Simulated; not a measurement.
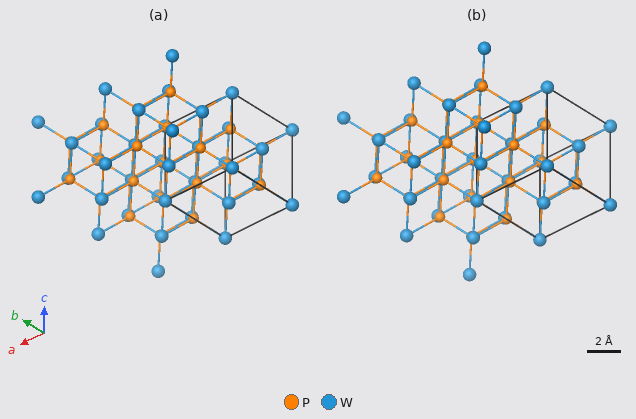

The structure of a crystal of P2W (built on the fluorite_225 type) (coarse preliminary run) before (left) and after (right) a relaxation, at one scale.

The picture is a ball-and-stick view of the conventional cell (4 times the calculation's cell), repeated 2 × 2 × 1 with one cell outlined, seen from a free direction. Lengths and directions refer to the drawn axes.

Case: fluorite type (Fm-3m, No. 225).

Theory: DFT PBE, scalar-relativistic, plane waves, PAW. Set-up: plane-wave cutoff 420 eV; k-point mesh 6 × 6 × 6; occupations gaussian; smearing width 0.1 eV; no spin polarisation; cell and atoms relaxed; force threshold 0.04 eV/Å; at most 70 steps.

### Describe what moved and what it gained.

Over 1 accepted move (2 points after the start) the energy falls by 193 meV per atom. All forces vanish by symmetry, so only the cell relaxes. Pressure: 30.56 GPa at the start and −0.07 GPa at the end. The SCF was repeated once at an unchanged geometry on a basis and grid sized afresh for the cell, which shifted the energy by 1.1 meV per atom at most. The atoms keep their places relative to the cell (all moves are under 0.005 Å). Cell: a = b = c 5.580 → 5.859 Å (+5.0 %). Volume +15.8 %. Among the contacts that change: P–W 2.416 → 2.537 Å. The space group stays Fm-3m (No. 225). The run took about 4 core-seconds on a shared host.
